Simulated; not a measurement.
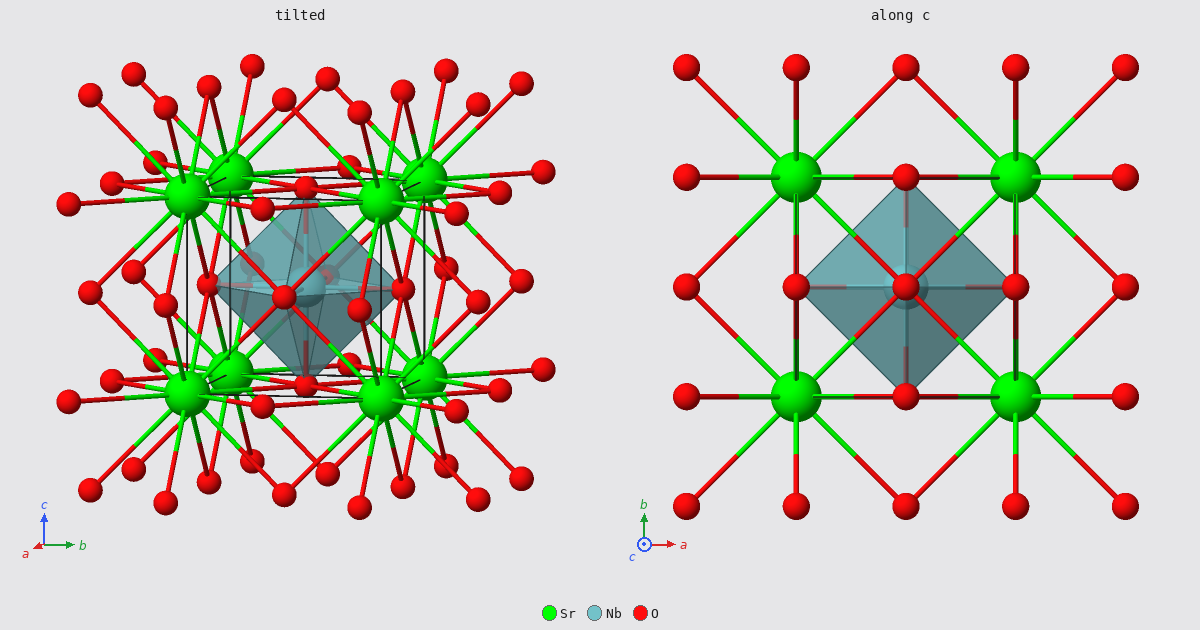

The structure above is drawn in polyhedral style and viewed slightly off an axis and along the c axis. Atoms at the boundary of the conventional unit cell (the box) are drawn once for each face, edge or corner they touch. A few atoms beyond the faces are included.

SrNbO3, cubic perovskite, space group Pm-3m (No. 221), a = 4.062 Å, b = 4.062 Å, c = 4.062 Å, α = 90.00°, β = 90.00°, γ = 90.00°. Its origin is a structure type filled with these elements by a generator (whether the compound takes this form wasn't checked). Earlier steps of the study may have refined or changed the cell and positions. The program was used for an electronic-structure calculation on it.

This one geometry was computed with an electronic-structure code (DFT, plane waves, PAW) at three levels of theory: PBEsol, PBE and r2SCAN.

Which level gives the highest pressure at this volume, and what does that say about its equilibrium volume?

Answer. Highest: PBE (0.0 GPa), which points to the largest equilibrium volume. Lowest, with the smallest volume: PBEsol (-5.7 GPa). Levels within 0.5 GPa of each other can't be told apart.

How does the band gap change with the level of theory?

Answer. All levels give a metal.

Collect the results in a table.

Answer.
| level | cutoff (eV) | k-mesh of the run's cell | gap (eV) | pressure (GPa) |
| --- | --- | --- | --- | --- |
| PBEsol | 420 | 10×10×10 | metal | -5.7 |
| PBE | 420 | 10×10×10 | metal | 0.0 |
| r2SCAN | 500 | 10×10×10 | metal | -3.3 |

Gaps are taken on the k-mesh or band path of each run.

Wall time of the runs with 5 atoms in the input: PBEsol single point, 61 s; PBE single point, 76 s; r2SCAN single point, 80 s. They ran on one thread of Intel Xeon at 2.7 GHz. Launch command: `dft run input.yaml --threads 1 --pin off --max-ram 2560MiB --backend cpu --events-out ev --progress --plain --runs-dir out`. This isn't a like-for-like benchmark. The hosts were shared, and the program was a development build.
